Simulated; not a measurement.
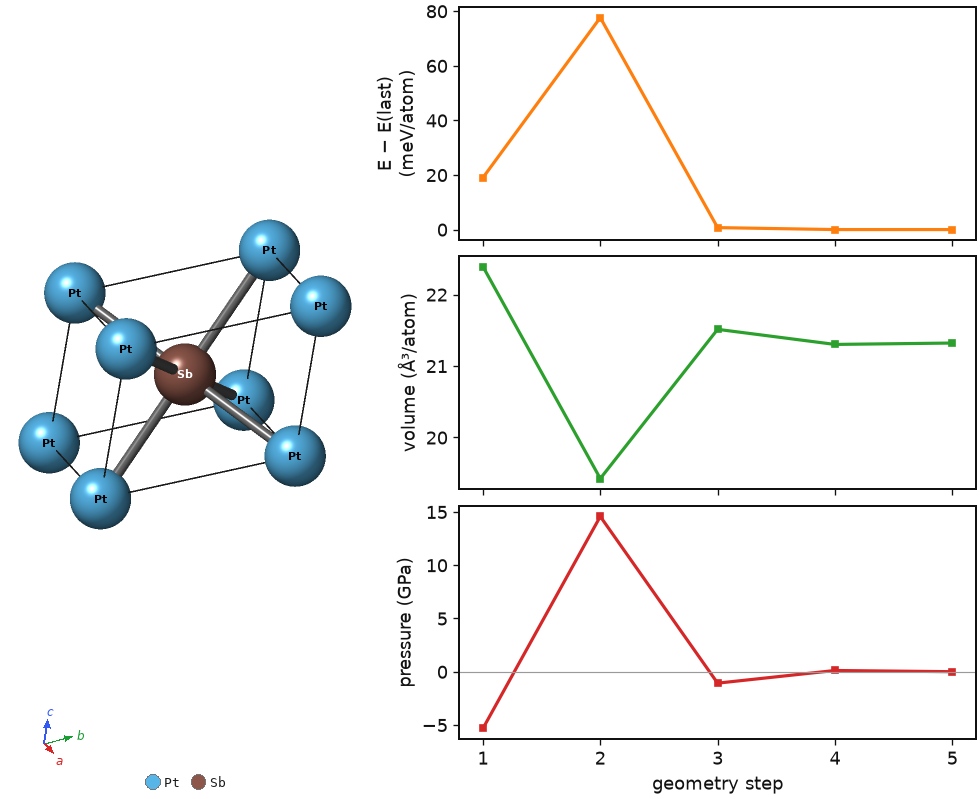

Beside the plot: the structure at the start.

History of a geometry optimisation. SbPt (Fm-3m, 2 atoms in the cell); the program, DFT, PAW plane waves, PBE; cutoff 420 eV, 6×6×6 k-mesh, Methfessel–Paxton smearing of 0.0709 eV. Atoms and cell relax. A closing SCF on a freshly chosen basis isn't drawn.

The optimisation met its thresholds at geometry 5, counting the start as the first. The energy fell by about 19 meV/atom from the first step to the last. Step 2 went uphill and was rejected by the line search. All forces vanish by symmetry, so only the cell moves. The volume shrinks from 22.4 to 21.3 Å³ per atom (−5 %), overshooting to 19.4 at step 2, as the pressure goes from −5.3 GPa to about 0 GPa.

The run behind this (2 atoms in its input) took 5.4 s of wall time on one thread of Arm Neoverse V2. The host was shared, and the program was a development build.
